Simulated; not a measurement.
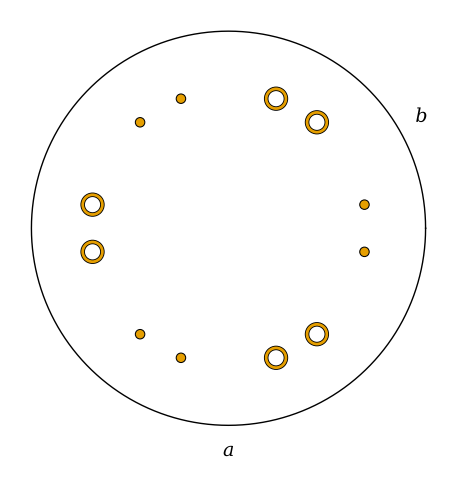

Stereographic projection: filled dots lie in the upper hemisphere, open rings in the lower. The c axis points at the viewer. The poles are all faces of one general form. Computed from the symmetry operations of a computed or model structure of composition Te2Mo, which need not be its known form.

Q: Which point group is this?

A: -3m (D3d), order 12, trigonal system: one threefold axis, three twofold axes, three mirror planes, an inversion centre.

Q: Can such a crystal be piezoelectric, pyroelectric or chiral?

A: It is centrosymmetric, so neither piezoelectric nor pyroelectric; it is not chiral.

Time and hardware: the PBEsol relaxation behind this took 17 s of wall time on 2 threads of AMD EPYC 7R13 (Zen 3). Shared host; development build.
